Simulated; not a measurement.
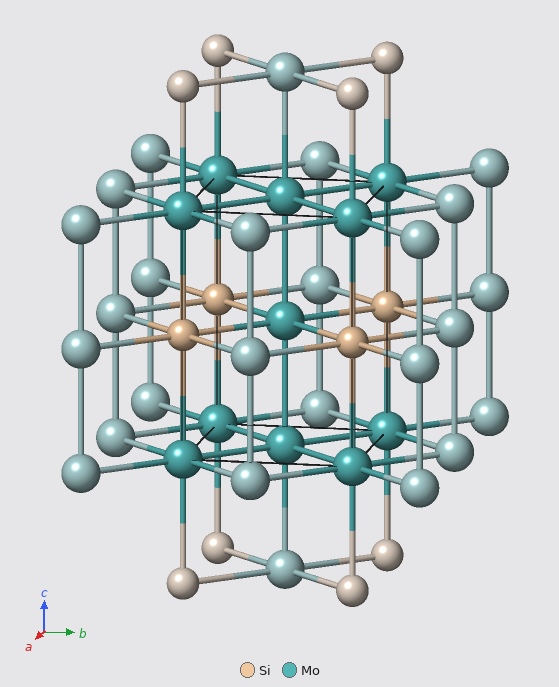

Ball-and-stick drawing of the structure, looking slightly off an axis. Lines trace the edges of the conventional unit cell. The bonded neighbours beyond the faces are included, in fainter colours. Cell: a = 3.59 Å, b = 3.59 Å, c = 5.27 Å, α = 90.00°, β = 90.00°, γ = 90.00°.

Provenance: a random cell made by a generator, so it need not be a real form of the compound. Earlier steps of the study, as a rule a relaxation of our own, may have changed the cell and positions, so they can lie some per cent off the listed ones. The program was used for an electronic-structure calculation on it.

**Describe the crystal.**

The structure is one of SiMo$_{3}$. Space group: P4/mmm (No. 123). Lattice: primitive tetragonal. Atoms per cell: 4 (1 Si, 3 Mo). Around each Si lie six Mo in an octahedral arrangement at about 2.5 to 2.6 Å. Mo takes three kinds of site: 1a with four Mo and two Si in an octahedral arrangement (about 2.5 Å to Mo, 2.6 Å to Si); 1d with four Si and two Mo in an octahedral arrangement (about 2.5 Å to Si, 2.6 Å to Mo); 1c with six Mo in an octahedral arrangement at about 2.5 to 2.6 Å. The bonds build a three-dimensional framework.

Method used: DFT PBE, scalar-relativistic, plane waves, PAW. It ran with wavefunction cutoff 420 eV, a 14×14×10 mesh of k-points, Gaussian smearing of 0.1 eV, no spin polarisation.

**How large a gap does the method give, if there is one?**

No gap: in this calculation bands cross the Fermi level.

**Give the Bader charge of each element.**

Si -0.40 e; Mo -0.03 to +0.28 e.

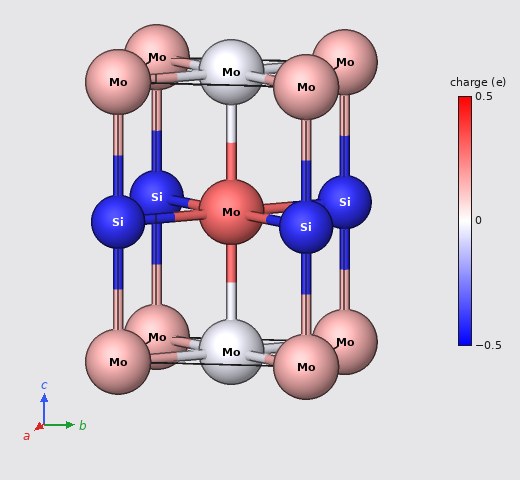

The atoms coloured by those charges. The run's cell of 4 atoms is drawn.

**Is this an equilibrium geometry for the method given?**

Yes. All forces vanish to within 0.01 eV/Å. The pressure is 0.0 GPa, close to zero.

The PBE single point behind this (4 atoms in its input) took 75 s of wall time on one thread of Arm Neoverse V1, with a peak memory of 0.69 GiB. Launch command: `dft run input.yaml --threads 1 --pin off --max-ram 2560MiB --backend cpu --events-out ev --progress --plain --runs-dir out`. The host was shared with other jobs. The program was a development build.
